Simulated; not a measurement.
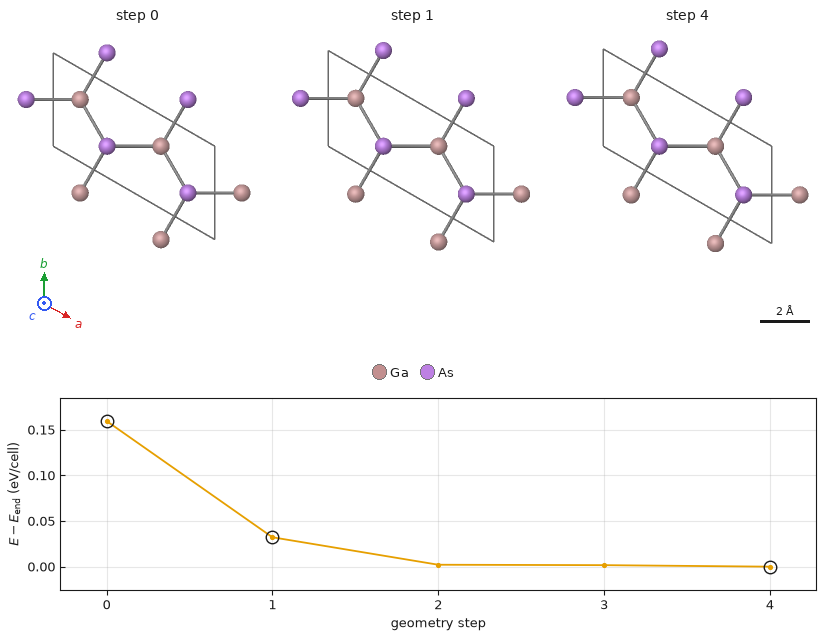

Frames of a relaxation of a slab of composition GaAs, marked on the history of the run. A ball-and-stick model of the 2 × 1 repeat of the cell, outlined in the plane, without the vacuum, seen along the c axis.

Level of theory: DFT PBEsol, scalar-relativistic, plane waves, PAW; settings changed.

The input:
```yaml
crystal:
  lattice:
    - [3.827655, 0.0, 0.0]
    - [-1.913827, 3.314846, 0.0]
    - [0.0, 0.0, 18.0]
  atoms:
    - { symbol: Ga, position: [0.33333333, 0.66666667, 0.5] }
    - { symbol: As, position: [0.66666667, 0.33333333, 0.52768822] }
  periodic: [true, true, false]
basis:
  ecutwfc: 420
kpoints:
  mp_grid: { grid: [12, 11, 2] }
hamiltonian:
  xc: pbesol
scf:
  occupations: { method: gaussian, width: 0.02 }
  max_iter: 75
output:
  forces: true
  eigenvalues: true
  stress: true
relax:
  adjacent_minimum: "off"
  f_tol: 0.005
  max_steps: 80
  cell: { stress_2d_tol: 0.02 }
```

Run as
```bash
dft run input.yaml --threads 4 --pin off --max-ram 11264MiB --backend cpu --events-out ev --progress --plain --runs-dir out
```

Question: What happens along the run?

Answer: The run was cut off at its time limit before it had confirmed the relaxation, so the last structure need not be the relaxed one. The input was poor on purpose: a mesh that breaks the symmetry. The energy falls by 0.160 eV per cell of the calculation in 4 geometry steps. The largest force component goes from 0.48 to 0.0059 eV/Å. The largest moves relative to the cell and the layer's centre, 0.030 Å, are those of Ga1 and As2. Ga1 goes along the normal (−c). Largest moves by element: Ga 0.030 Å, As 0.030 Å. In the plane the drawn cell goes a 7.655 → 7.978 Å (+4.2 %), b 3.828 → 3.989 Å (+4.2 %). Near-neighbour distances that change, for instance: Ga1–As2 2.265 → 2.370 Å. The program noted that it reset the height of the cell. The run took 2 min on 4 threads of Arm Neoverse V1, with other jobs on the host, peak memory 1.1 GiB. From step 0 to 1: energy −0.127 eV per cell of the calculation. From step 1 to 4: Ga and As atoms move most (0.03 Å), energy −32.2 meV per cell of the calculation.

```tsv
step	E − E(0), meV/atom	largest force component, eV/Å
0	0.00	0.4848
1	-63.67	0.2517
2	-78.72	0.0901
3	-78.95	0.0824
4	-79.78	0.0059
```
